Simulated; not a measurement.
## KB$_{9}$N$_{9}$: nudged elastic band (part 1 of 3)

System: KB$_{9}$N$_{9}$ (slab, 19 atoms in the cell).
Method: DFT LDA, scalar-relativistic, plane waves, PAW, spin-polarised.

It belongs to a series of runs on one base structure; here: band between the two ends. Figures and captions count atoms from 1; the log counts them from 0 in places.

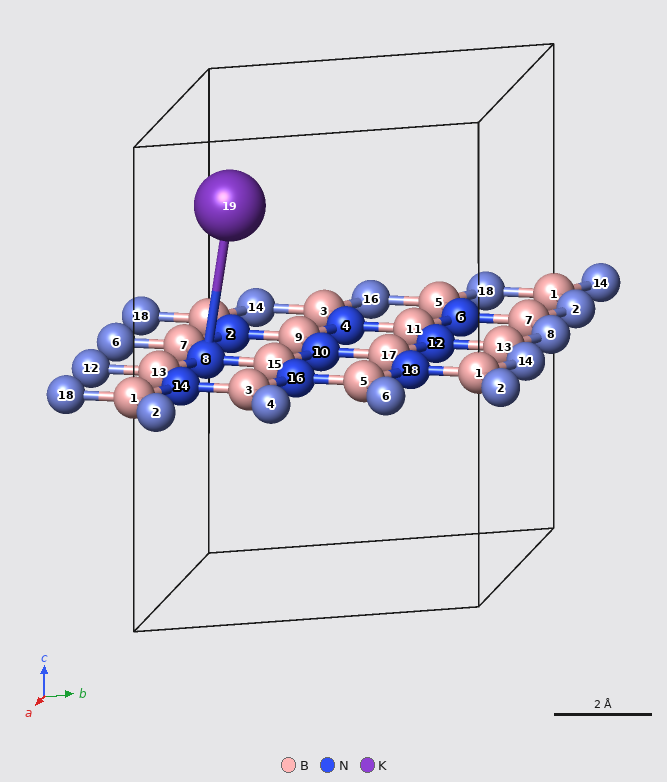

Figure 1. The structure as given in the input (ball-and-stick view of the cell of the calculation, with the vacuum cut short, seen slightly off an axis; neighbours outside the cell are drawn fainter; atoms are numbered from 1 in the order of the input).

Summary

```tsv
quantity	value
outcome	converged
highest image above the start	−0.001 eV
highest image above the end	−0.001 eV
electrons treated	81
hardware	2 threads of Arm Neoverse V1, 24 GiB of memory available, shared host
wall time	6.2 min (CPU time 12 min)
peak memory	1.8 GiB
```

Input file
```yaml
crystal:
  lattice:
    - [7.53, 0.0, 0.0]
    - [-3.765, 6.521171, 0.0]
    - [0.0, 0.0, 12.0]
  atoms:
    - { symbol: B, position: [0.00089868, 0.00167422, 0.08147315] }
    - { symbol: "N", position: [0.2231926, 0.11291408, 0.08140138] }
    - { symbol: B, position: [0.00118847, 0.3351664, 0.08124865] }
    - { symbol: "N", position: [0.22320477, 0.44627538, 0.08104703] }
    - { symbol: B, position: [0.00102444, 0.66870557, 0.08124626] }
    - { symbol: "N", position: [0.22318738, 0.77960434, 0.08111304] }
    - { symbol: B, position: [0.33374482, 0.00147831, 0.08128215] }
    - { symbol: "N", position: [0.55658572, 0.11304272, 0.0825336] }
    - { symbol: B, position: [0.3341092, 0.33517094, 0.08125147] }
    - { symbol: "N", position: [0.55654509, 0.44626401, 0.08114074] }
    - { symbol: B, position: [0.33427819, 0.66841855, 0.08121964] }
    - { symbol: "N", position: [0.55655307, 0.77960596, 0.08112839] }
    - { symbol: B, position: [0.66787373, 0.00148379, 0.08130751] }
    - { symbol: "N", position: [0.88985623, 0.11291353, 0.08139584] }
    - { symbol: B, position: [0.66790013, 0.33565166, 0.08054682] }
    - { symbol: "N", position: [0.88985715, 0.44626687, 0.08111361] }
    - { symbol: B, position: [0.66781758, 0.66871178, 0.08125908] }
    - { symbol: "N", position: [0.8898712, 0.77960912, 0.08124289] }
    - { symbol: K, position: [0.59165465, 0.18938998, 0.35704814], spin: 0.06 }
magnetization:
  spin_polarized: true
basis:
  ecutwfc: 420.0
kpoints:
  mp_grid: { grid: [2, 2, 1] }
hamiltonian:
  xc: lda
scf:
  occupations: { method: fermi_dirac, width: 0.02 }
  lower_state_search: "off"
neb:
  images: 3
  f_tol: 0.05
  initial_path: linear
  max_iterations: 80
  final_atoms:
    - { symbol: B, position: [0.00120706, 0.00148379, 0.08130751] }
    - { symbol: "N", position: [0.22318956, 0.11291353, 0.08139584] }
    - { symbol: B, position: [0.00123346, 0.33565166, 0.08054682] }
    - { symbol: "N", position: [0.22319048, 0.44626687, 0.08111361] }
    - { symbol: B, position: [0.00115091, 0.66871178, 0.08125908] }
    - { symbol: "N", position: [0.22320453, 0.77960912, 0.08124289] }
    - { symbol: B, position: [0.33423201, 0.00167422, 0.08147315] }
    - { symbol: "N", position: [0.55652593, 0.11291408, 0.08140138] }
    - { symbol: B, position: [0.3345218, 0.3351664, 0.08124865] }
    - { symbol: "N", position: [0.5565381, 0.44627538, 0.08104703] }
    - { symbol: B, position: [0.33435777, 0.66870557, 0.08124626] }
    - { symbol: "N", position: [0.55652071, 0.77960434, 0.08111304] }
    - { symbol: B, position: [0.66707815, 0.00147831, 0.08128215] }
    - { symbol: "N", position: [0.88991905, 0.11304272, 0.0825336] }
    - { symbol: B, position: [0.66744253, 0.33517094, 0.08125147] }
    - { symbol: "N", position: [0.88987842, 0.44626401, 0.08114074] }
    - { symbol: B, position: [0.66761152, 0.66841855, 0.08121964] }
    - { symbol: "N", position: [0.8898864, 0.77960596, 0.08112839] }
    - { symbol: K, position: [0.92498798, 0.18938998, 0.35704814] }
  order_check: true
```

Command:
```bash
dft run input.yaml --threads 2 --pin off --max-ram 5120MiB --backend cpu --events-out ev --progress --plain --runs-dir out
```

Output
```
Warning: neb: disabling space-group detection — the band's intermediate images generally break the endpoint symmetry, so no spatial operation reduces the k-mesh or symmetrises the density, except that a semilocal band can use its path's symmetry ahead of convergence; time reversal is kept, so that k and −k are solved as one point where they differ and the mesh holds both, and exact exchange and, on two spinor components, a DFT+U term hold to it where the run has them: on two components no moment then forms, and a state that bears one, which a typed moment (crystal.atoms[].spin; refused beside efield: under a hybrid functional) reaches, can lie lower, under hf by electronvolts; crystal.symmetry.detect: false (a key that needs symmetry detection or time reversal refuses this as the deck is read) with time_reversal: false beside it drops time reversal too
Engine: dft, aarch64-unknown-linux-gnu
Pseudopotentials: kind: paw
Pseudopotential: B, paw, valence charge 3, recommended cutoff 420 eV (normal), B.paw
Pseudopotential: N, paw, valence charge 5, recommended cutoff 420 eV (normal), N.paw
Pseudopotential: K, paw, valence charge 9, recommended cutoff 420 eV (normal), K.paw
Functional definition: SPW92
  exchange = slater_x
  correlation = pw_c
parallel-image band execution: 2 concurrent image workers
NEB image 0
Crystal: 19 atoms, lattice volume = 589.253 Å³
Basis set: ecut = 420 eV, 11561 PW (Γ)
Bands: 60, of which v1, the nominal top of the filled ones, is band 41 counted from 1 (40 counted from 0)
Symmetry: 1 space group operations
k-points: 4
Non-local potential: B, projectors of the file, l = 0: 2, l = 1: 2, l = 2: 1
Non-local potential: N, projectors of the file, l = 0: 2, l = 1: 2, l = 2: 1
Non-local potential: K, projectors of the file, l = 0: 3, l = 1: 2, l = 2: 2
PAW form: soft (Blöchl's): semilocal exchange-correlation on the pseudo side does not see the compensation charge
PAW frozen core: B, regenerated for the run's functional, and the local potential with it (the file was generated under x = pbe(κ = 0.804, μ = 0.2195149727645171), c = pbe(β = 0.06672455060314922))
PAW frozen core: N, regenerated for the run's functional, and the local potential with it (the file was generated under x = pbe(κ = 0.804, μ = 0.2195149727645171), c = pbe(β = 0.06672455060314922))
PAW frozen core: K, regenerated for the run's functional, and the local potential with it (the file was generated under x = pbe(κ = 0.804, μ = 0.2195149727645171), c = pbe(β = 0.06672455060314922))
PAW one-centre angular grid: B, 110 points (default); XC on 64 Gauss nodes
PAW one-centre angular grid: N, 110 points (default); XC on 64 Gauss nodes
PAW one-centre angular grid: K, 110 points (default); XC on 64 Gauss nodes
Initial density: superposition of atomic densities (neutral atoms: chi_scale 0, normalization atom)
Starting moments: Σ|m| = 0.06 μB on 1 of 19 sites
Initial wavefunctions: pseudopotential atomic-orbital guess
Functional: x = slater, c = lda
SCF iter   1: F=—  HF=-6251.165387 eV  |F-HF|=—  |Δ(HF+E_count)|=         —  Δρ=4.28e-2 (↑4.28e-2 ↓4.28e-2)  dr2=5.11e1  dr2_m=1.49e-3  M=0.001 μB ∫|m|=0.004 μB  β_m=0.30  ethr=3.10e-3  ⟨swp⟩=11.0  Hψ=2920  notcnv=0  defer=26
preconditioner: auto → Resta (q_TF=auto, 1.960 Å⁻¹)  ε∞=1.7  [insulator: Δε(μ)=0.055 eV  Ē_g=14.085 eV  σ=0.020 eV  W_gap=0.58  n_scr=72 (ndim 8)  ℏωp=11.9 eV  f_vac=0.556  D(μ)=16.21/eV (n_scr^D=110)  ε∞_Penn≈1.7  vacuum switching on, ρ_ref=1.4e-2 e/Å³]
spin=Collinear: Resta preconditioning applied to the charge; magnetization (m = ρ↑ − ρ↓) channel mixes plain (no charge-response kernel on spin).
SCF iter   2: F=—  HF=-6235.982927 eV  |F-HF|=—  |Δ(HF+E_count)|=    1.52e1  Δρ=2.01e-2 (↑2.01e-2 ↓2.01e-2)  dr2=1.22e1  dr2_m=7.47e-4  M=0.005 μB ∫|m|=0.006 μB  β_m=0.30  ethr=3.10e-3  ⟨swp⟩=5.8  Hψ=1148  notcnv=0  defer=76
SCF iter   3: F=—  HF=-6232.671512 eV  |F-HF|=—  |Δ(HF+E_count)|=    3.31e0  Δρ=1.02e-2 (↑1.02e-2 ↓1.02e-2)  dr2=1.86e0  dr2_m=3.40e-4  M=0.039 μB ∫|m|=0.039 μB  β_m=0.30  ethr=3.10e-3  ⟨swp⟩=10.6  Hψ=1507  notcnv=0  defer=96
SCF iter   4: F=—  HF=-6232.289533 eV  |F-HF|=—  |Δ(HF+E_count)|=   3.82e-1  Δρ=6.79e-3 (↑6.79e-3 ↓6.78e-3)  dr2=7.90e-1  dr2_m=2.08e-4  M=0.094 μB ∫|m|=0.094 μB  β_m=0.30  ethr=2.30e-3  ⟨swp⟩=4.0  Hψ=668  notcnv=0  defer=94
SCF iter   5: F=—  HF=-6232.035416 eV  |F-HF|=—  |Δ(HF+E_count)|=   2.54e-1  Δρ=1.19e-3 (↑1.19e-3 ↓1.16e-3)  dr2=3.32e-2  dr2_m=2.53e-4  M=0.173 μB ∫|m|=0.173 μB  β_m=1.00  ethr=9.75e-4  ⟨swp⟩=5.2  Hψ=882  notcnv=0  defer=98
SCF iter   6: F=—  HF=-6232.039560 eV  |F-HF|=—  |Δ(HF+E_count)|=   4.14e-3  Δρ=6.59e-4 (↑6.59e-4 ↓6.13e-4)  dr2=3.70e-3  dr2_m=1.23e-3  M=0.466 μB ∫|m|=0.466 μB  β_m=1.00  ethr=4.10e-5  ⟨swp⟩=3.8  Hψ=807  notcnv=0  defer=108
SCF iter   7: F=—  HF=-6232.054533 eV  |F-HF|=—  |Δ(HF+E_count)|=   1.50e-2  Δρ=2.20e-4 (↑2.20e-4 ↓2.01e-4)  dr2=9.97e-4  dr2_m=4.28e-5  M=0.500 μB ∫|m|=0.504 μB  β_m=1.00  ethr=4.56e-6  ⟨swp⟩=3.4  Hψ=669  notcnv=0  defer=108
SCF iter   8: F=—  HF=-6232.055153 eV  |F-HF|=—  |Δ(HF+E_count)|=   6.20e-4  Δρ=4.40e-5 (↑4.40e-5 ↓4.38e-5)  dr2=5.10e-5  dr2_m=8.30e-7  M=0.500 μB ∫|m|=0.505 μB  β_m=0.30  ethr=1.23e-6  ⟨swp⟩=2.1  Hψ=628  notcnv=0  defer=108
Mixer restart at iter 8: flushing history
spin-set hold released at iteration 8 (site moments contracting): the magnetisation degrees of freedom join the quasi-Newton model from the next iteration; the mixer history was flushed
SCF iter   9: F=—  HF=-6232.055222 eV  |F-HF|=—  |Δ(HF+E_count)|=   6.90e-5  Δρ=2.92e-5 (↑2.86e-5 ↓2.92e-5)  dr2=2.42e-5  dr2_m=4.59e-7  M=0.500 μB ∫|m|=0.505 μB  β_m=0.61  ethr=6.30e-8  ⟨swp⟩=1.6  Hψ=505  notcnv=0  defer=108
SCF iter  10: F=—  HF=-6232.055240 eV  |F-HF|=—  |Δ(HF+E_count)|=   1.82e-5  Δρ=1.09e-5 (↑1.09e-5 ↓1.01e-5)  dr2=2.33e-6  dr2_m=1.94e-8  M=0.500 μB ∫|m|=0.505 μB  β_m=0.56  ethr=2.99e-8  ⟨swp⟩=2.2  Hψ=591  notcnv=0  defer=108
iter 11 did not close the SCF: its close was put off for a magnetic moment that had not settled (scf_convergence_deferred on its scf_iter line)
SCF iter  11: F=-6232.055240 eV  HF=-6232.055240 eV  |F-HF|=3.19e-8  |Δ(HF+E_count)|=   8.41e-8  Δρ=1.70e-6 (↑1.50e-6 ↓1.70e-6)  dr2=5.06e-8  dr2_m=2.95e-9  M=0.500 μB ∫|m|=0.505 μB  β_m=0.61  ethr=1.23e-10  ⟨swp⟩=3.5  Hψ=1830  notcnv=0
iter 12 did not close the SCF: its close was put off for a magnetic moment that had not settled (scf_convergence_deferred on its scf_iter line)
SCF iter  12: F=-6232.055240 eV  HF=-6232.055240 eV  |F-HF|=2.53e-9  |Δ(HF+E_count)|=   4.01e-8  Δρ=6.07e-7 (↑5.38e-7 ↓6.07e-7)  dr2=7.93e-9  dr2_m=3.50e-10  M=0.500 μB ∫|m|=0.505 μB  β_m=0.67  ethr=6.24e-11  ⟨swp⟩=2.0  Hψ=1326  notcnv=0
SCF iter  13: F=-6232.055240 eV  HF=-6232.055240 eV  |F-HF|=1.08e-9  |Δ(HF+E_count)|=   5.30e-9  Δρ=3.22e-7 (↑3.22e-7 ↓3.14e-7)  dr2=2.55e-9  dr2_m=3.84e-11  M=0.500 μB ∫|m|=0.505 μB  ethr=9.79e-12  ⟨swp⟩=1.0  Hψ=1206  notcnv=0
SCF 1 converged in 13 iterations: F = -6232.055240 eV  dr2 = 2.55e-9
  greatest PAW one-centre occupation: 0.987 electrons in one spin orbital (limit 2), on the K atom at site 18 (counted from 0), in its partial waves of l = 0
NSCF: frozen V_eff on 4 k-points
NEB image 4
SCF iter   1: F=—  HF=-6251.165454 eV  |F-HF|=—  |Δ(HF+E_count)|=         —  Δρ=4.28e-2 (↑4.28e-2 ↓4.28e-2)  dr2=5.11e1  dr2_m=1.49e-3  M=0.001 μB ∫|m|=0.004 μB  β_m=0.30  ethr=3.10e-3  ⟨swp⟩=10.9  Hψ=2910  notcnv=0  defer=30
preconditioner: auto → Resta (q_TF=auto, 1.960 Å⁻¹)  ε∞=1.7  [insulator: Δε(μ)=0.055 eV  Ē_g=14.084 eV  σ=0.020 eV  W_gap=0.58  n_scr=72 (ndim 8)  ℏωp=11.9 eV  f_vac=0.556  D(μ)=16.20/eV (n_scr^D=110)  ε∞_Penn≈1.7  vacuum switching on, ρ_ref=1.4e-2 e/Å³]
spin=Collinear: Resta preconditioning applied to the charge; magnetization (m = ρ↑ − ρ↓) channel mixes plain (no charge-response kernel on spin).
SCF iter   2: F=—  HF=-6235.983132 eV  |F-HF|=—  |Δ(HF+E_count)|=    1.52e1  Δρ=2.01e-2 (↑2.01e-2 ↓2.01e-2)  dr2=1.22e1  dr2_m=7.47e-4  M=0.005 μB ∫|m|=0.007 μB  β_m=0.30  ethr=3.10e-3  ⟨swp⟩=5.5  Hψ=1166  notcnv=0  defer=72
SCF iter   3: F=—  HF=-6232.671638 eV  |F-HF|=—  |Δ(HF+E_count)|=    3.31e0  Δρ=1.02e-2 (↑1.02e-2 ↓1.02e-2)  dr2=1.86e0  dr2_m=3.40e-4  M=0.039 μB ∫|m|=0.040 μB  β_m=0.30  ethr=3.10e-3  ⟨swp⟩=11.2  Hψ=1586  notcnv=0  defer=89
SCF iter   4: F=—  HF=-6232.289700 eV  |F-HF|=—  |Δ(HF+E_count)|=   3.82e-1  Δρ=6.79e-3 (↑6.79e-3 ↓6.78e-3)  dr2=7.90e-1  dr2_m=2.08e-4  M=0.094 μB ∫|m|=0.094 μB  β_m=0.30  ethr=2.30e-3  ⟨swp⟩=4.0  Hψ=647  notcnv=0  defer=99
[...]
Mixer restart at iter 8: flushing history
spin-set hold released at iteration 8 (site moments contracting): the magnetisation degrees of freedom join the quasi-Newton model from the next iteration; the mixer history was flushed
NSCF: frozen V_eff on 4 k-points
NEB end point (image 0): max|allowed force component| = 1.115e-2 eV/Å (the criterion of neb.relax_end_points is 1.000e-2)
NEB end point (image 4): max|allowed force component| = 1.115e-2 eV/Å (the criterion of neb.relax_end_points is 1.000e-2)
NEB image 1
preconditioner: auto → Resta (q_TF=auto, 1.960 Å⁻¹)  ε∞=1.7  [insulator: Δε(μ)=0.058 eV  Ē_g=14.084 eV  σ=0.020 eV  W_gap=0.60  n_scr=72 (ndim 8)  ℏωp=11.9 eV  f_vac=0.556  D(μ)=15.92/eV (n_scr^D=110)  ε∞_Penn≈1.7  vacuum switching on, ρ_ref=1.4e-2 e/Å³]
spin=Collinear: Resta preconditioning applied to the charge; magnetization (m = ρ↑ − ρ↓) channel mixes plain (no charge-response kernel on spin).
Mixer restart at iter 8: flushing history
spin-set hold released at iteration 8 (site moments contracting): the magnetisation degrees of freedom join the quasi-Newton model from the next iteration; the mixer history was flushed
NEB image 2
preconditioner: auto → Resta (q_TF=auto, 1.960 Å⁻¹)  ε∞=1.7  [insulator: Δε(μ)=0.063 eV  Ē_g=14.079 eV  σ=0.020 eV  W_gap=0.65  n_scr=72 (ndim 8)  ℏωp=11.9 eV  f_vac=0.556  D(μ)=15.50/eV (n_scr^D=98)  ε∞_Penn≈1.7  vacuum switching on, ρ_ref=1.4e-2 e/Å³]
spin=Collinear: Resta preconditioning applied to the charge; magnetization (m = ρ↑ − ρ↓) channel mixes plain (no charge-response kernel on spin).
Mixer restart at iter 8: flushing history
spin-set hold released at iteration 8 (site moments contracting): the magnetisation degrees of freedom join the quasi-Newton model from the next iteration; the mixer history was flushed
NEB image 3
preconditioner: auto → Resta (q_TF=auto, 1.960 Å⁻¹)  ε∞=1.7  [insulator: Δε(μ)=0.058 eV  Ē_g=14.083 eV  σ=0.020 eV  W_gap=0.61  n_scr=72 (ndim 8)  ℏωp=11.9 eV  f_vac=0.556  D(μ)=15.86/eV (n_scr^D=110)  ε∞_Penn≈1.7  vacuum switching on, ρ_ref=1.4e-2 e/Å³]
spin=Collinear: Resta preconditioning applied to the charge; magnetization (m = ρ↑ − ρ↓) channel mixes plain (no charge-response kernel on spin).
Mixer restart at iter 8: flushing history
spin-set hold released at iteration 8 (site moments contracting): the magnetisation degrees of freedom join the quasi-Newton model from the next iteration; the mixer history was flushed
NEB iter   1: max|band force component| = 7.383e-2 eV/Å  barrier→ = -0.0007 eV  barrier← = -0.0007 eV  CI = image 1  Δτ_max = 0.0233 Å  (65 SCF iters)
  M     (μB):  +0.5000  +0.5000  +0.5000  +0.5000  +0.5000
  M_abs (μB):   0.5051   0.5050   0.5049   0.5050   0.5051
```
